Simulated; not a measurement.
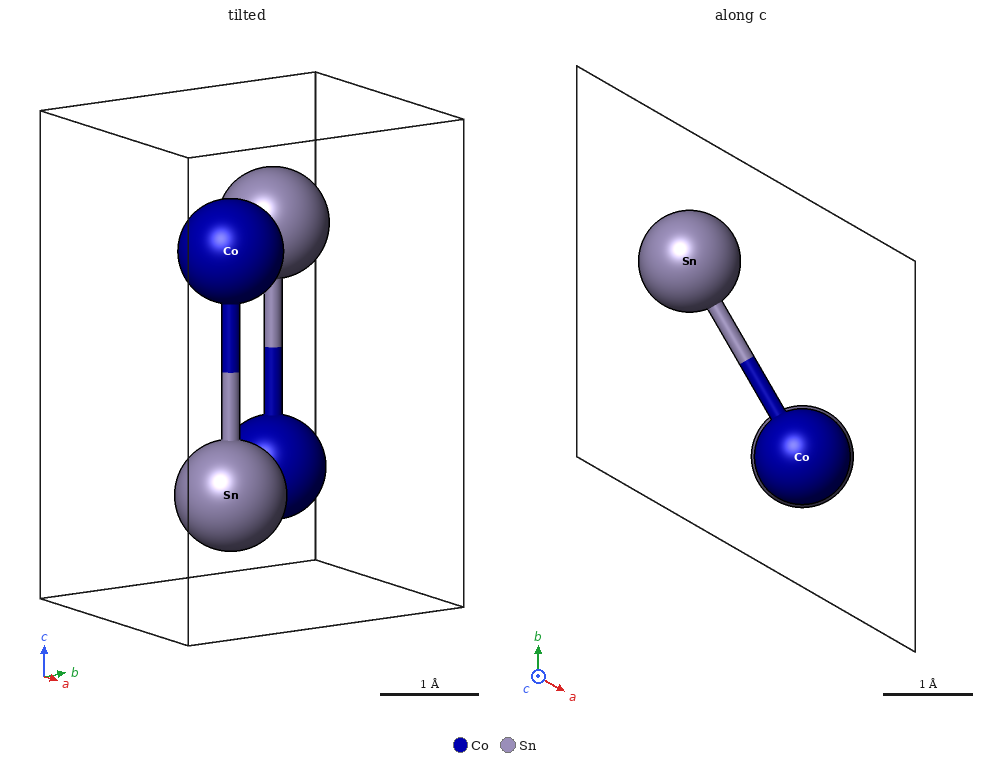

Shown here is a ball-and-stick view of the crystal, taken slightly off an axis and along the c axis. The lines enclose the conventional unit cell; boundary atoms appear with their images. Cell: a = 4.40 Å, b = 4.40 Å, c = 5.02 Å, α = 90.00°, β = 90.00°, γ = 120.00°.

It derives from a structure type filled with these elements by a generator (whether the compound takes this form wasn't checked). Earlier steps of the study may have refined or changed the cell and positions. It went into a calculation with the program.

Question: What structure is drawn here?

Answer: The material is CoSn. The symmetry is that of P6_3/mmc (No. 194), on a primitive hexagonal lattice. Cell content 2 Co, 2 Sn; Z = 2. Co is linked to five Sn in a trigonal bipyramidal arrangement at about 2.5 Å. The neighbours of Sn are five Co in a trigonal bipyramidal arrangement at about 2.5 Å. The bonds build a three-dimensional framework.

Level of theory and settings: unnamed code, DFT PBE, scalar-relativistic, plane waves, PAW, 420 eV cutoff, k-grid 12×12×10, Gaussian smearing of 0.1 eV, no spin polarisation (a spin-restricted run, not always the ground state).

Question: How large a gap does the method give, if there is one?

Answer: No gap: in this calculation bands cross the Fermi level.

Question: State the Bader charges by element.

Answer: Co -0.28 e; Sn +0.28 e.

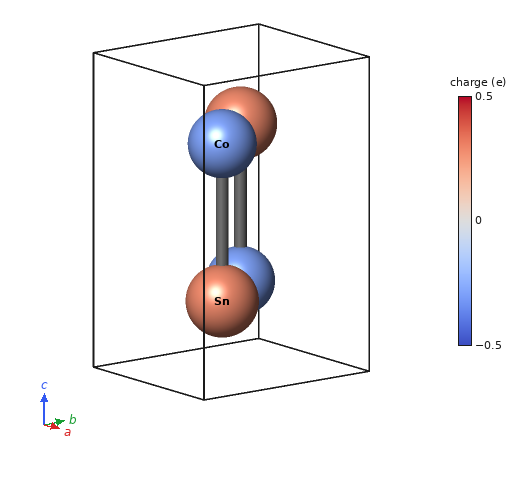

The atoms coloured by those charges. The run's cell of 4 atoms is drawn.

Question: Are forces and stress small enough to call this relaxed?

Answer: Yes. All forces vanish to within 0.01 eV/Å. The pressure is 0.0 GPa, close to zero.

Run time: the PBE single point behind this (4 atoms in its input) needed 3.4 min (wall time) on one thread of Intel Xeon at 2.5 GHz (Skylake/Cascade Lake), with a peak memory of 0.69 GiB. Launch command: `dft run input.yaml --threads 1 --pin off --max-ram 2560MiB --backend cpu --events-out ev --progress --plain --runs-dir out`. The host was shared, so the time is rough. The program was a development build.
